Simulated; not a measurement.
# CuS: single-point calculation

CuS (4 atoms in the cell), computed with DFT PBEsol, scalar-relativistic, plane waves, PAW, spin-polarised.

The structure was built on a prototype by a generator; it need not be a known phase. It belongs to a series of runs on one base structure; here: strain e3 = +0.01, atoms carried along.

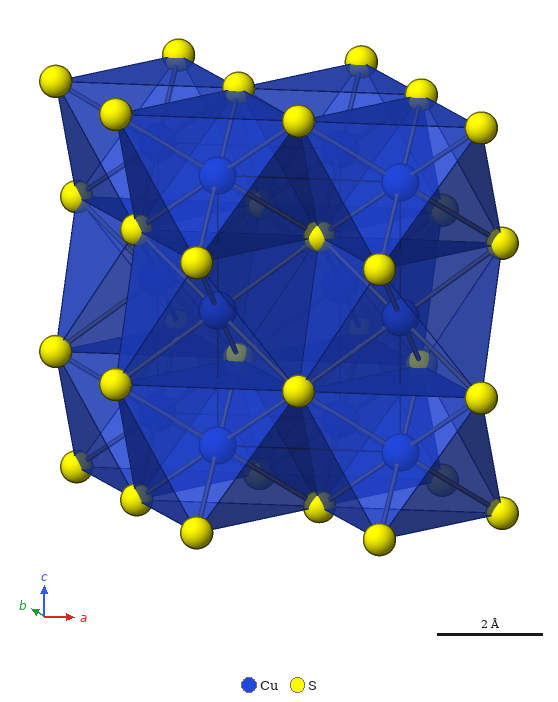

The input geometry (polyhedral view of the cell of the calculation, seen slightly off an axis; polyhedra are completed across the faces of the cell).

Results in brief

- outcome: converged
- space group (tolerance 0.01 Å): P6₃/mmc (194)
- electrons treated: 50
- free energy: −14947.7585 eV
- Fermi energy: 11.726 eV
- gap on the k-point mesh: none (metallic)
- net moment of the cell: 0.00 μB
- integrated absolute moment: 0.00 μB
- pressure: −1.18 GPa
- largest force (length of the vector): under 0.001 eV/Å
- hardware: 4 threads of an Arm (aarch64) CPU, shared host
- wall time: 8.9 s (CPU time 33 s)
- peak memory: 0.5 GiB

Warnings of the run: some starting moments were not kept.

Input file
```yaml
crystal:
  lattice:
    - [3.5532598082, 0.0, 0.0]
    - [-1.7766299041, 3.0772132602, 0.0]
    - [0.0, 0.0, 5.2428088809]
  atoms:
    - { symbol: Cu, position: [0.0, 0.0, 0.0], spin: 0.05 }
    - { symbol: Cu, position: [0.0, 0.0, 0.5], spin: 0.05 }
    - { symbol: S, position: [0.3333333333, 0.6666666667, 0.25] }
    - { symbol: S, position: [0.6666666667, 0.3333333333, 0.75] }
basis:
  ecutwfc: 420
  ecutrho_ratio: 4
kpoints:
  mp_grid: { grid: [10, 10, 6] }
hamiltonian:
  xc: pbesol
scf:
  occupations: { method: gaussian, width: 0.05 }
output:
  forces: true
  stress: true
  eigenvalues: true
  populations: true
magnetization:
  spin_polarized: true
```

Command:
```bash
dft run input.yaml --threads 4 --pin off --max-ram 4096MiB --backend cpu --events-out ev --progress --plain --runs-dir out
```

Output
```
Engine: dft, aarch64-unknown-linux-gnu
Pseudopotentials: kind: paw
Pseudopotential: Cu, paw, valence charge 19, recommended cutoff 420 eV (normal), Cu.paw
Pseudopotential: S, paw, valence charge 6, recommended cutoff 420 eV (normal), S.paw
Functional definition: PBEsol
  exchange = pbesol_x
  correlation = pbesol_c
Crystal: 4 atoms, lattice volume = 57.326 Å³
Basis set: ecut = 420 eV, 1115 PW (Γ), exchange–correlation on 48×48×72 points (8 copies of the dense FFT grid, shifted against one another)
Bands: 31, of which v1, the nominal top of the filled ones, is band 25 counted from 1 (24 counted from 0)
Symmetry: 24 space group operations
Space group: P63/mmc (ITA 194), of the structure as read, at distance tolerance 3.9e-5 Å
Magnetic group: BNS 194.263 (UNI 1493), of the structure as read, at distance tolerance 3.9e-5 Å
k-points: 56 of 600
Non-local potential: Cu, projectors of the file, l = 0: 3, l = 1: 2, l = 2: 3, l = 3: 1
Non-local potential: S, projectors of the file, l = 0: 2, l = 1: 2, l = 2: 2
PAW form: soft (Blöchl's): semilocal exchange-correlation on the pseudo side does not see the compensation charge
PAW frozen core: Cu, regenerated for the run's functional, and the local potential with it (the file was generated under x = pbe(κ = 0.804, μ = 0.2195149727645171), c = pbe(β = 0.06672455060314922))
PAW frozen core: S, regenerated for the run's functional, and the local potential with it (the file was generated under x = pbe(κ = 0.804, μ = 0.2195149727645171), c = pbe(β = 0.06672455060314922))
PAW one-centre angular grid: Cu, 590 points (default); XC on 64 Gauss nodes
PAW one-centre angular grid: S, 110 points (default); XC on 64 Gauss nodes
Initial density: superposition of atomic densities (chi_scale 0.1, normalization cell)
Starting moments: Σ|m| = 0.1 μB on 2 of 4 sites
Initial wavefunctions: pseudopotential atomic-orbital guess
Functional: x = pbesol(κ = 0.804, μ = 0.12345679012345678), c = pbesol(β = 0.046)
SCF iter   1: F=—  HF=-14951.098552 eV  |F-HF|=—  |Δ(HF+E_count)|=         —  Δρ=1.13e-1 (↑1.13e-1 ↓1.10e-1)  dr2=2.23e1  dr2_m=1.75e-3  M=0.060 μB ∫|m|=0.062 μB  β_m=0.30  ethr=3.10e-3  ⟨swp⟩=5.7  Hψ=13812  notcnv=0
preconditioner: auto → Kerker (q_TF=auto, 2.667 Å⁻¹)  [metal: Δε(μ)=0.007 eV  Ē_g=8.634 eV  σ=0.050 eV  W_gap=0.08  n_scr=22 (ndim 8)  ℏωp=28.6 eV  f_vac=0.000  D(μ)=3.52/eV (n_scr^D=34)]
spin=Collinear: Kerker preconditioning applied to the charge; magnetization (m = ρ↑ − ρ↓) channel mixes plain (no charge-response kernel on spin).
SCF iter   2: F=—  HF=-14948.440012 eV  |F-HF|=—  |Δ(HF+E_count)|=    2.66e0  Δρ=1.88e-2 (↑1.67e-2 ↓1.88e-2)  dr2=3.50e-1  dr2_m=4.03e-3  M=0.035 μB ∫|m|=0.036 μB  β_m=0.30  ethr=3.10e-3  ⟨swp⟩=3.0  Hψ=8124  notcnv=0  defer=139
SCF iter   3: F=—  HF=-14948.014204 eV  |F-HF|=—  |Δ(HF+E_count)|=   4.26e-1  Δρ=2.07e-2 (↑2.07e-2 ↓1.74e-2)  dr2=9.66e-1  dr2_m=2.03e-3  M=0.033 μB ∫|m|=0.035 μB  β_m=0.30  ethr=6.99e-4  ⟨swp⟩=2.1  Hψ=7706  notcnv=0  defer=146
SCF iter   4: F=—  HF=-14947.719318 eV  |F-HF|=—  |Δ(HF+E_count)|=   2.95e-1  Δρ=1.38e-2 (↑1.03e-2 ↓1.38e-2)  dr2=2.09e-1  dr2_m=1.86e-3  M=0.023 μB ∫|m|=0.024 μB  β_m=0.30  ethr=6.99e-4  ⟨swp⟩=3.0  Hψ=5972  notcnv=0  defer=146
SCF iter   5: F=—  HF=-14947.748624 eV  |F-HF|=—  |Δ(HF+E_count)|=   2.93e-2  Δρ=1.07e-2 (↑7.96e-3 ↓1.07e-2)  dr2=1.24e-1  dr2_m=1.10e-3  M=0.020 μB ∫|m|=0.021 μB  β_m=0.30  ethr=4.18e-4  ⟨swp⟩=1.7  Hψ=4470  notcnv=0  defer=143
SCF iter   6: F=—  HF=-14947.761922 eV  |F-HF|=—  |Δ(HF+E_count)|=   1.33e-2  Δρ=3.94e-3 (↑1.80e-3 ↓3.94e-3)  dr2=1.27e-2  dr2_m=6.49e-4  M=0.017 μB ∫|m|=0.018 μB  β_m=0.30  ethr=2.48e-4  ⟨swp⟩=2.9  Hψ=5560  notcnv=0  defer=143
Mixer restart at iter 6: flushing history
spin-set hold released at iteration 6 (site moments contracting): the magnetisation degrees of freedom join the quasi-Newton model from the next iteration; the mixer history was flushed
SCF iter   7: F=—  HF=-14947.760042 eV  |F-HF|=—  |Δ(HF+E_count)|=   1.88e-3  Δρ=2.03e-3 (↑5.00e-4 ↓2.03e-3)  dr2=2.43e-3  dr2_m=3.99e-4  M=0.015 μB ∫|m|=0.016 μB  β_m=0.48  ethr=2.53e-5  ⟨swp⟩=1.0  Hψ=3329  notcnv=0  defer=143
SCF iter   8: F=—  HF=-14947.758849 eV  |F-HF|=—  |Δ(HF+E_count)|=   1.19e-3  Δρ=1.74e-3 (↑9.01e-4 ↓1.74e-3)  dr2=2.76e-3  dr2_m=1.01e-4  M=0.010 μB ∫|m|=0.010 μB  β_m=0.42  ethr=4.87e-6  ⟨swp⟩=2.1  Hψ=5024  notcnv=0  defer=143
SCF iter   9: F=—  HF=-14947.758325 eV  |F-HF|=—  |Δ(HF+E_count)|=   5.24e-4  Δρ=4.99e-4 (↑4.99e-4 ↓2.01e-4)  dr2=9.08e-5  dr2_m=3.47e-5  M=0.007 μB ∫|m|=0.008 μB  β_m=0.71  ethr=4.87e-6  ⟨swp⟩=2.0  Hψ=4470  notcnv=0  defer=143
SCF iter  10: F=—  HF=-14947.758474 eV  |F-HF|=—  |Δ(HF+E_count)|=   1.49e-4  Δρ=9.76e-5 (↑9.76e-5 ↓9.14e-5)  dr2=2.89e-6  dr2_m=4.03e-6  M=0.003 μB ∫|m|=0.003 μB  β_m=0.85  ethr=1.82e-7  ⟨swp⟩=2.0  Hψ=6151  notcnv=0  defer=143
SCF iter  11: F=—  HF=-14947.758477 eV  |F-HF|=—  |Δ(HF+E_count)|=   2.62e-6  Δρ=6.98e-5 (↑2.91e-5 ↓6.98e-5)  dr2=2.75e-6  dr2_m=4.78e-7  M=0.001 μB ∫|m|=0.001 μB  β_m=0.93  ethr=5.78e-9  ⟨swp⟩=2.0  Hψ=5100  notcnv=0  defer=143
SCF iter  12: F=—  HF=-14947.758478 eV  |F-HF|=—  |Δ(HF+E_count)|=   1.06e-6  Δρ=1.12e-5 (↑6.42e-6 ↓1.12e-5)  dr2=7.52e-8  dr2_m=2.80e-8  M=0.000 μB ∫|m|=0.000 μB  β_m=0.96  ethr=2.00e-10  ⟨swp⟩=8.4  Hψ=15717  notcnv=0
SCF iter  13: F=—  HF=-14947.758478 eV  |F-HF|=—  |Δ(HF+E_count)|=   3.75e-8  Δρ=1.59e-6 (↑1.32e-6 ↓1.59e-6)  dr2=3.02e-9  dr2_m=4.93e-10  M=0.000 μB ∫|m|=0.000 μB  β_m=0.98  ethr=1.50e-10  ⟨swp⟩=3.6  Hψ=9541  notcnv=0
SCF iter  14: F=-14947.758478 eV  HF=-14947.758478 eV  |F-HF|=8.73e-11  |Δ(HF+E_count)|=  2.89e-10  Δρ=2.90e-7 (↑2.90e-7 ↓2.81e-7)  dr2=1.33e-10  dr2_m=1.41e-11  M=0.000 μB ∫|m|=0.000 μB  ethr=6.04e-12  ⟨swp⟩=2.7  Hψ=7679  notcnv=0
SCF 1 converged in 14 iterations: F = -14947.758478 eV  dr2 = 1.33e-10
  greatest PAW one-centre occupation: 1.000 electrons in one spin orbital (limit 2), on the Cu atom at site 0 (counted from 0), in its partial waves of l = 0
```

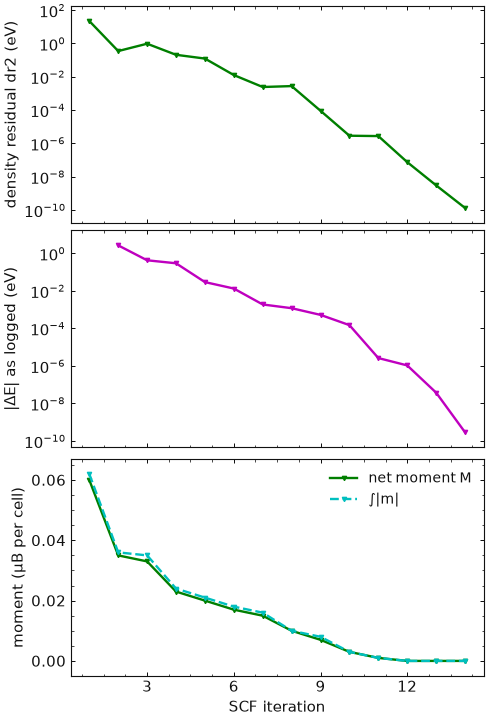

Convergence of the self-consistent field: density residual dr2, size of the energy change and magnetic moment against the SCF iteration. The residual comes down, with one marked jump up, by a factor of about 3, at step 3. The net moment stays at 0.0 μB per cell, and ∫|m| falls to zero.

```
WARN: the starting moments were not kept: the SCF closed with an absolute magnetisation of 8.8e-6 μB, where they sum to 0.1 μB in size (2 sites). That is at most 0.1 of that sum. Measured as dr2_m measures the in/out step, that magnetisation stands 2.3e-11 eV from none, at or under the dr2_threshold of 1.0e-7 eV: it is no larger than a step whose dr2_m would equal this threshold. The system may hold no moment; this SCF shows only that its start led to no more than that. To try another start: raise the starting moments (crystal.atoms[].spin, magnetization.per_species, magnetization.initial_magnetization, or on a non-collinear deck that types none of these the spinor_matrix: blocks that start its atoms; where the total moment is fixed, keep their sum and leave initial_magnetization as it is; typed ones take the place of any that the run laid by itself, positive ones on a crystal's lanthanoids without a Hubbard term where scf.initial_density.shell_occupations: [] is typed) or, if the notice of its spin-set hold's release reads "site moments contracting" or "site moments show no strong build", lengthen the hold (scf.mixing.spin_hold: { on: { confirm: 4 } }). Each may lead to a state that holds a moment. A second SCF, from the converged charge density, with the starting moments and any scf.initial_density.shell_occupations laid on it anew, would have followed, and was not run: the deck does not ask for one (magnetization.retry_lost_moments is false, the default). To let it run, set magnetization.retry_lost_moments: true and run the deck again, where that key's refused combinations let it; where memory then withholds it, that run's warning says so.
SCF converged after 14 iterations
Magnetization: 0.0000 μB (25.0000 up, 25.0000 down)
Absolute magnetization: 0.0000 μB (∫|ρ↑−ρ↓|, with the PAW one-centre terms)
Spin contamination: 0.0000 ħ² per cell (⟨S²⟩ above its minimum at these occupations)
Per-site moments (μB) at R_I (Å): [(1.4698732839841693e-6, 1.004205987554574), (1.469873283995829e-6, 1.004205987554574), (2.212170971903589e-6, 1.004205987554574), (2.2121709720150665e-6, 1.004205987554574)]
Free energy (F): -14947.758478 eV
Harris-Foulkes:  -14947.758478 eV  (|F-HF|=8.73e-11)
Internal energy: -14947.754520 eV  (E = F + TS)
E sigma→0 (E₀):  -14947.756499 eV
Entropy (-TS):   -0.003958 eV (-0.989 meV/atom)
Fermi energy:    11.725523 eV
--- Per-component energies (eV) ---
  E_band       = -855.067394
  E_kinetic    = 811.518136
  E_local      = -10409.332077  (includes V_loc(G=0)·N_el)
  E_nonlocal   = 847.898482
  E_hartree    = 4607.833667
  E_xc         = -369.289039
  E_vxc        = -404.291719  (∫ρ·V_xc dr)
  E_paw        = -4425.326572  (= ΣΔE_a)
  E_vpaw       = -916.528250  (= ΣTr[D̂ρ^β])
  E_aug_tail   = 0.000538  (compensation charges beyond the density's cutoff)
  E_ewald      = -6011.593958
  E_core_change = 0.536303  (= ΣΔE_core)
  E_smearing   = -0.003958  (= −TS)
  E_closure    = 0.000000  (closes the sum)
  Σ components = -14947.758478   (vs F -14947.758478, Δ=0.00e0)
--- Forces (eV/Å), atoms counted from 1 ---
  atom   1  Cu    -0.00000000    -0.00000000     0.00000000
  atom   2  Cu    -0.00000000     0.00000000     0.00000000
  atom   3  S     -0.00000000     0.00000000     0.00000000
  atom   4  S      0.00000000    -0.00000000    -0.00000000
  max |Σ_I F_I| component: 7.40e-17 eV/Å
--- Stress (GPa, compression-positive) ---
       -0.973306      -0.000000      -0.000000
       -0.000000      -0.973306      -0.000000
       -0.000000      -0.000000      -1.601098
  P = ⅓ Tr σ = -1.1826 GPa (-11.826 kbar)
--- Band table (eV; the first three rows and the last of 112) ---
  k-point 0 ↑: bands = ["-100.7153", "-100.7121", "-58.2794", "-58.2422", "-58.2422", "-58.2385", "-58.2385", "-58.2364", "-3.3593", "-0.9965", "4.5683", "6.8223", "6.8223", "7.8249", "8.4415", "8.4415", "8.6305", "8.6305", "9.2459", "9.2459", "10.2183", "10.3006", "10.3006", "11.4215", "12.4242", "12.4242", "14.9285", "14.9727", "18.1216", "18.1216", "21.5957"]
  k-point 1 ↑: bands = ["-100.7151", "-100.7123", "-58.2765", "-58.2420", "-58.2420", "-58.2393", "-58.2387", "-58.2387", "-3.2494", "-1.2480", "4.9721", "6.9002", "6.9002", "7.8676", "8.4142", "8.4142", "8.4832", "8.4832", "9.1258", "9.1258", "10.0640", "10.6179", "10.6179", "10.8260", "12.3528", "12.3528", "15.1533", "15.4529", "18.1010", "18.1010", "20.3256"]
  k-point 2 ↑: bands = ["-100.7145", "-100.7129", "-58.2686", "-58.2471", "-58.2413", "-58.2413", "-58.2394", "-58.2394", "-2.9286", "-1.8163", "5.9686", "7.1290", "7.1290", "7.8366", "7.9530", "7.9530", "8.5997", "8.5997", "8.9495", "8.9495", "9.7105", "9.7961", "11.1953", "11.1953", "12.1277", "12.1277", "15.7087", "16.1579", "18.1621", "18.1621", "19.2208"]
  k-point 55 ↓: bands = ["-100.7137", "-100.7137", "-58.2578", "-58.2578", "-58.2412", "-58.2412", "-58.2410", "-58.2410", "-1.1485", "-1.1485", "5.4431", "5.4431", "6.1057", "6.1057", "7.5226", "7.5226", "8.8023", "8.8023", "8.9501", "8.9501", "9.2382", "9.2382", "9.5613", "9.5613", "12.4363", "12.4363", "16.9439", "16.9439", "17.7956", "17.7956", "20.1350"]
--- Löwdin populations: 4 sites ---
  site symbol       q [e]    m [muB]
     0     Cu     18.2667     0.0000
     1     Cu     18.2667     0.0000
     2      S      6.5538     0.0000
     3      S      6.5538     0.0000
  spilling = 0.007179 (of n_electrons = 50.000000)
```

File populations.tsv
```
# site	symbol	l	j	q_up	q_dn
# orbitals = lowdin
# n_electrons = 50.000000
# spilling = 0.007179
0	Cu	0_3S	-	0.998606	0.998606
0	Cu	0_4S	-	0.322447	0.322447
0	Cu	1_3P	-	2.999602	2.999602
0	Cu	2_3D	-	4.812696	4.812695
1	Cu	0_3S	-	0.998606	0.998606
1	Cu	0_4S	-	0.322447	0.322447
1	Cu	1_3P	-	2.999602	2.999602
1	Cu	2_3D	-	4.812696	4.812695
2	S	0_3S	-	0.930200	0.930200
2	S	1_3P	-	2.346709	2.346706
3	S	0_3S	-	0.930200	0.930200
3	S	1_3P	-	2.346709	2.346706
```

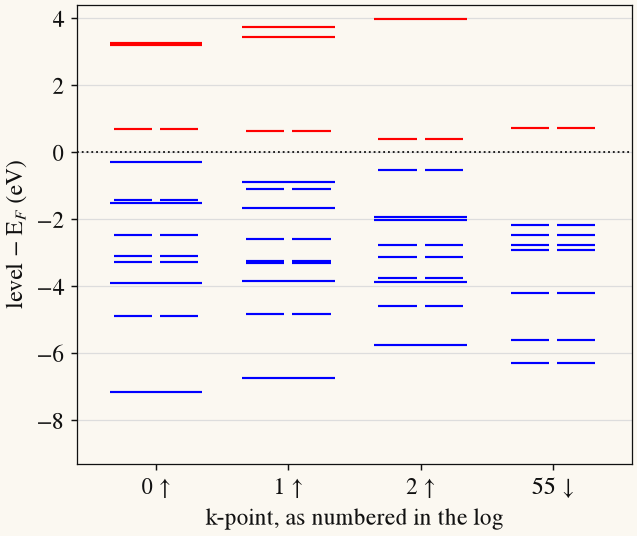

Kohn–Sham levels near the Fermi level (dotted) at the few k-points that the log prints; levels within 0.02 eV of each other stand side by side. The system is metallic on the full mesh.
